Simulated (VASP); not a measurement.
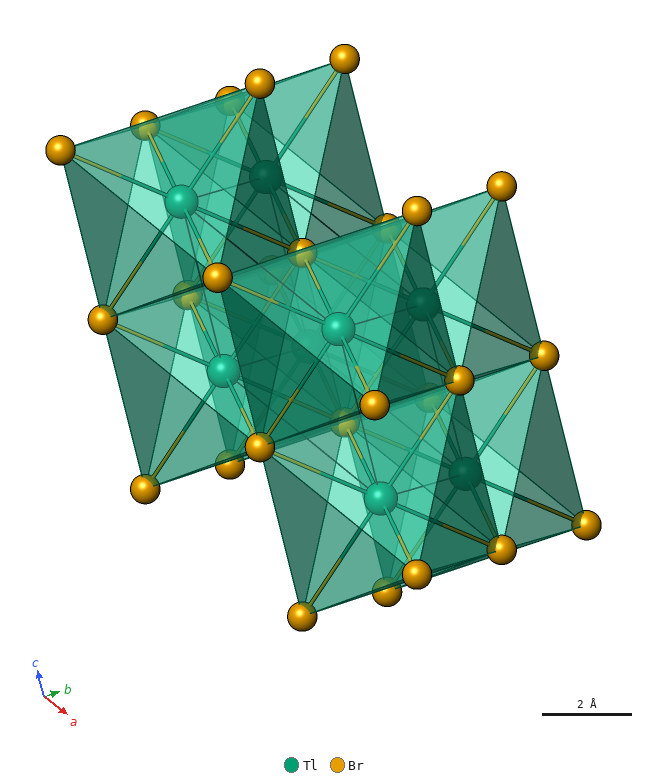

Figure 1. The structure (polyhedral view of the reduced cell, seen slightly off an axis; polyhedra are completed across the faces of the cell).

## Run report: TlBr, band-structure calculation

The run: band-structure calculation of TlBr (2 atoms in the cell). Method and program: DFT, r2SCAN, plane waves, PAW (VASP 6.6.1).

The structure was built on a prototype by a generator. The geometry comes from this level: r2SCAN (a point of a series of strains). It belongs to a series of runs on one base structure; here: uniaxial_x strain +1.7%.

INCAR:
```
ENCUT = 520.000000
SIGMA = 0.010000
EDIFF = 1.00e-07
ALGO = Normal
METAGGA = R2SCAN
PREC = Accurate
IBRION = -1
ISIF = 2
ISMEAR = 0
NBANDS = 17
NELM = 120
NSW = 0
LASPH = .TRUE.
LCHARG = .TRUE.
LELF = .TRUE.
LWAVE = .FALSE.
LREAL = .FALSE.
```

KPOINTS:
```
KPOINTS created by Atomic Simulation Environment
0
Gamma
6 6 6
0 0 0
```

KPOINTS_OPT:
```
special points
7
Reciprocal
0.0000000000 0.0000000000 0.0000000000 1
0.5000000000 0.0000000000 0.5000000000 1
0.6250000000 0.2500000000 0.6250000000 1
0.3750000000 0.3750000000 0.7500000000 1
0.5000000000 0.5000000000 0.5000000000 1
0.5000000000 0.2500000000 0.7500000000 1
0.0000000000 0.0000000000 0.5000000000 1
```

POSCAR:
```
Tl Br
 1.0000000000000000
     0.0000000000000000    3.3407209153999999    3.3407209153999999
     3.3975131709999999    0.0000000000000000    3.3407209153999999
     3.3975131709999999    3.3407209153999999    0.0000000000000000
 Tl  Br
   1   1
Cartesian
  0.0000000000000000  0.0000000000000000  0.0000000000000000
  3.3975131709999999  3.3407209153999995  3.3407209153999995
```

Machine: 1 CPU thread, shared host.

Run as:
```bash
mpirun -np 1 vasp_std
```

OSZICAR:
```
N       E                     dE             d eps       ncg     rms          rms(c)
DAV:   1     0.312892643756E+02    0.31289E+02   -0.95847E+03  1036   0.102E+03
DAV:   2    -0.694402953816E+02   -0.10073E+03   -0.97541E+02  1247   0.219E+02
DAV:   3    -0.737103177228E+02   -0.42700E+01   -0.42574E+01  1231   0.394E+01
DAV:   4    -0.737376035215E+02   -0.27286E-01   -0.27282E-01  1325   0.370E+00
DAV:   5    -0.737379064157E+02   -0.30289E-03   -0.30289E-03  1318   0.380E-01    0.238E+00
DAV:   6    -0.684083139699E+02    0.53296E+01   -0.16273E+00  1065   0.105E+01    0.274E+00
DAV:   7    -0.683674669391E+02    0.40847E-01   -0.17334E-01  1282   0.212E+00    0.146E+00
DAV:   8    -0.683737327747E+02   -0.62658E-02   -0.31812E-02  1149   0.120E+00    0.475E-01
DAV:   9    -0.683790234301E+02   -0.52907E-02   -0.85357E-03  1067   0.661E-01    0.164E-01
DAV:  10    -0.683792291910E+02   -0.20576E-03   -0.59177E-04  1330   0.158E-01    0.466E-02
DAV:  11    -0.683793393709E+02   -0.11018E-03   -0.14189E-04  1137   0.861E-02    0.172E-02
DAV:  12    -0.683793382612E+02    0.11097E-05   -0.15283E-05  1303   0.225E-02    0.314E-03
DAV:  13    -0.683793382799E+02   -0.18670E-07   -0.57290E-07  1247   0.557E-03
   1 F= -.68379338E+02 E0= -.68379338E+02  d E =-.233835E-25
       N       E                     dE             ncg
DAV:   1     0.872074530223E+03   -0.38056E+04      238
DAV:   2     0.163651210563E+03   -0.70842E+03      285
DAV:   3     0.134855126779E+03   -0.28796E+02      272
DAV:   4     0.134678994798E+03   -0.17613E+00      331
DAV:   5     0.134677181420E+03   -0.18134E-02      289
DAV:   6     0.134677135428E+03   -0.45992E-04      313
DAV:   7     0.134677133885E+03   -0.15434E-05      313
DAV:   8     0.134677133833E+03   -0.52094E-07      289
```

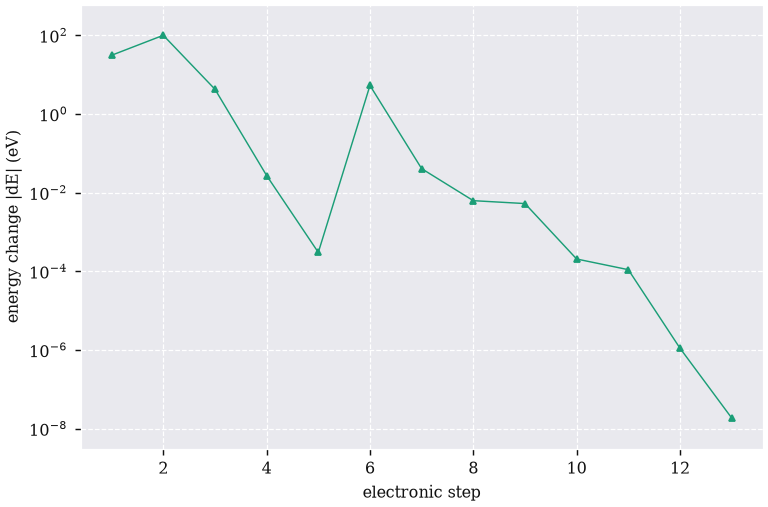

Figure 2. Convergence of the self-consistent field: energy change |dE| against the electronic step. It takes 13 electronic steps. The density is held fixed in the first few steps, and dE rises again when its update begins.

Parts of OUTCAR:
```
k-points           NKPTS =     30   k-points in BZ     NKDIM =     30   number of bands    NBANDS=     17

   NELECT =      20.0000    total number of electrons

   dimension x,y,z NGX =    36 NGY =   36 NGZ =   36
   dimension x,y,z NGXF=    72 NGYF=   72 NGZF=   72

  energy-cutoff  :      520.00
  volume of cell :       75.84
      direct lattice vectors                 reciprocal lattice vectors
     0.000000000  3.340720915  3.340720915    -0.147166464  0.149668294  0.149668294
     3.397513171  0.000000000  3.340720915     0.147166464 -0.149668294  0.149668294
     3.397513171  3.340720915  0.000000000     0.147166464  0.149668294 -0.149668294

 k-points in reciprocal lattice and weights: KPOINTS created by Atomic Simulation Env
   0.00000000  0.00000000  0.00000000       0.005
   0.16666667  0.00000000  0.00000000       0.037
   0.33333333  0.00000000  0.00000000       0.037
   0.50000000 -0.00000000 -0.00000000       0.019
   0.16666667  0.16666667  0.00000000       0.019
   0.33333333  0.16666667  0.00000000       0.074
   0.50000000  0.16666667  0.00000000       0.074
  -0.33333333  0.16666667  0.00000000       0.074
  -0.16666667  0.16666667 -0.00000000       0.037
   0.33333333  0.33333333  0.00000000       0.019
   0.50000000  0.33333333  0.00000000       0.074
  -0.33333333  0.33333333  0.00000000       0.037
   0.50000000  0.50000000  0.00000000       0.009
   0.00000000  0.16666667  0.16666667       0.009
   0.33333333  0.16666667  0.16666667       0.019
   0.50000000  0.16666667  0.16666667       0.037
  -0.33333333  0.16666667  0.16666667       0.037
  -0.16666667  0.16666667  0.16666667       0.037
   0.50000000  0.33333333  0.16666667       0.037
  -0.33333333  0.33333333  0.16666667       0.074
  -0.16666667  0.33333333  0.16666667       0.037
   0.33333333  0.50000000  0.16666667       0.037
  -0.33333333  0.50000000  0.16666667       0.019
   0.33333333 -0.33333333  0.16666667       0.037
   0.50000000 -0.33333333  0.16666667       0.019
   0.00000000  0.33333333  0.33333333       0.009
  -0.33333333  0.33333333  0.33333333       0.019
  -0.16666667  0.33333333  0.33333333       0.037
  -0.16666667  0.50000000  0.33333333       0.019
   0.00000000  0.50000000  0.50000000       0.005

 E-fermi :   0.9355

 k-point     1 :       0.0000    0.0000    0.0000
  band No.  band energies     occupation
      1     -13.3437      2.00000
      2      -9.4324      2.00000
      3      -9.4324      2.00000
      4      -9.4297      2.00000
      5      -9.4177      2.00000
      6      -9.4101      2.00000
      7      -3.2160      2.00000
      8      -0.7701      2.00000
      9      -0.7701      2.00000
     10      -0.7127      2.00000
     11       7.3521      0.00000
     12       7.5762      0.00000
     13       7.5762      0.00000
     14       9.4745      0.00000
     15       9.5487      0.00000
     16       9.5487      0.00000
     17       9.7467      0.00000

 k-point     2 :       0.1667    0.0000    0.0000
  band No.  band energies     occupation
      1     -13.3079      2.00000
      2      -9.4320      2.00000
      3      -9.4295      2.00000
      4      -9.4290      2.00000
      5      -9.4185      2.00000
      6      -9.4145      2.00000
      7      -3.5380      2.00000
      8      -0.7316      2.00000
      9      -0.7060      2.00000
     10      -0.3284      2.00000
     11       5.8948      0.00000
     12       6.7344      0.00000
     13       6.8538      0.00000
     14       9.1603      0.00000
     15       9.9992      0.00000
     16      10.0259      0.00000
     17      11.4290      0.00000

 k-point     3 :       0.3333    0.0000    0.0000
  band No.  band energies     occupation
      1     -13.2343      2.00000
      2      -9.4420      2.00000
      3      -9.4385      2.00000
      4      -9.4316      2.00000
      5      -9.4084      2.00000
      6      -9.4062      2.00000
      7      -4.0226      2.00000
      8      -0.6508      2.00000
      9      -0.6485      2.00000
     10       0.4352      2.00000
     11       4.1763      0.00000
     12       5.8087      0.00000
     13       5.9008      0.00000
     14       9.4312      0.00000
     15      11.1846      0.00000
     16      11.2019      0.00000
     17      13.0070      0.00000

 k-point     4 :       0.5000   -0.0000   -0.0000
  band No.  band energies     occupation
      1     -13.1965      2.00000
      2      -9.4488      2.00000
      3      -9.4457      2.00000
      4      -9.4322      2.00000
      5      -9.4026      2.00000
      6      -9.3992      2.00000
      7      -4.2228      2.00000
      8      -0.6211      2.00000
      9      -0.6034      2.00000
     10       0.8649      2.00000
     11       3.4319      0.00000
     12       5.4481      0.00000
     13       5.5260      0.00000
     14      10.1046      0.00000
     15      12.1024      0.00000
     16      12.4759      0.00000
     17      12.5709      0.00000

 k-point     5 :       0.1667    0.1667    0.0000
  band No.  band energies     occupation
      1     -13.2984      2.00000
      2      -9.4364      2.00000
      3      -9.4243      2.00000
      4      -9.4241      2.00000
      5      -9.4203      2.00000
      6      -9.4103      2.00000
      7      -3.5418      2.00000
      8      -0.8981      2.00000
      9      -0.8304      2.00000
     10      -0.1079      2.00000
     11       5.4263      0.00000
     12       6.9819      0.00000
     13       7.1799      0.00000
     14       8.3843      0.00000
     15      10.6492      0.00000
     16      10.8756      0.00000
     17      10.9177      0.00000

 [... the levels of 24 k-points are left out ...]

 k-point    30 :       0.0000    0.5000    0.5000
  band No.  band energies     occupation
      1     -13.2203      2.00000
      2      -9.4446      2.00000
      3      -9.3965      2.00000
      4      -9.3965      2.00000
      5      -9.3957      2.00000
      6      -9.3263      2.00000
      7      -2.9335      2.00000
      8      -2.0273      2.00000
      9      -1.2454      2.00000
     10      -1.2454      2.00000
     11       6.2990      0.00000
     12       7.1276      0.00000
     13       7.2906      0.00000
     14       7.2906      0.00000
     15      12.2487      0.00000
     16      13.4838      0.00000
     17      14.2804      0.00000

  Total       -0.3150805     -0.0541152     -0.0541152      0.0000000      0.0000000      0.0000000
  in kB       -6.6567233     -1.1432941     -1.1432941      0.0000000      0.0000000      0.0000000
  external PRESSURE =      -2.9811038 kB  Pullay stress =       0.0000000 kB

 POSITION                                       TOTAL-FORCE (eV/Angst)
 -----------------------------------------------------------------------------------
      0.00000      0.00000      0.00000        -0.000000     -0.000000     -0.000000
      3.39751      3.34072      3.34072         0.000000      0.000000      0.000000
 -----------------------------------------------------------------------------------
    total drift:                                0.000000      0.000000      0.000000

  FREE ENERGIE OF THE ION-ELECTRON SYSTEM (eV)
  ---------------------------------------------------
  free  energy   TOTEN  =       -68.3793382799 eV

  energy  without entropy=      -68.3793382799  energy(sigma->0) =      -68.37933828
```

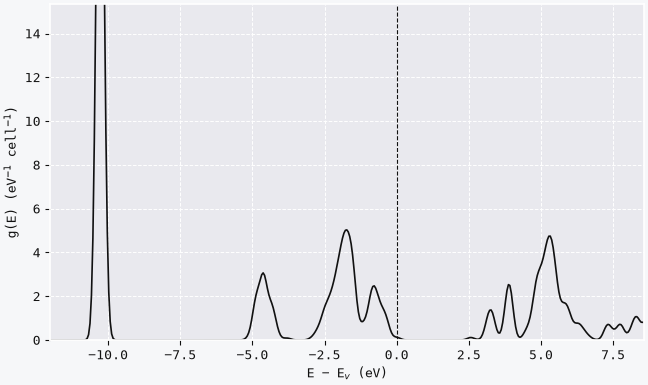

Figure 3. Density of states (the curve is built from the levels of the k mesh with Gaussians 0.3 eV wide, which also blur the band edges), with energies from the valence-band top. There is a gap of 2.57 eV on the k-point mesh. Small ripples come from the finite k-point mesh.

Results in brief:

```json
{"quantity": "outcome", "value": "converged"}
{"quantity": "space group (tolerance 0.01 Å)", "value": "I4/mmm (139)"}
{"quantity": "electrons treated", "value": "20"}
{"quantity": "free energy", "value": "−68.3793 eV"}
{"quantity": "Fermi energy", "value": "0.935 eV"}
{"quantity": "band gap", "value": "2.57 eV"}
{"quantity": "pressure", "value": "−0.30 GPa"}
{"quantity": "largest force (length of the vector)", "value": "under 0.001 eV/Å"}
{"quantity": "wall time", "value": "58 s"}
{"quantity": "peak memory", "value": "0.23 GiB"}
```

Notes:

Spin–orbit coupling is left out, which matters for Tl.

Hardware used: one MPI rank of Intel Xeon 6975P-C. The machine was shared with other jobs.
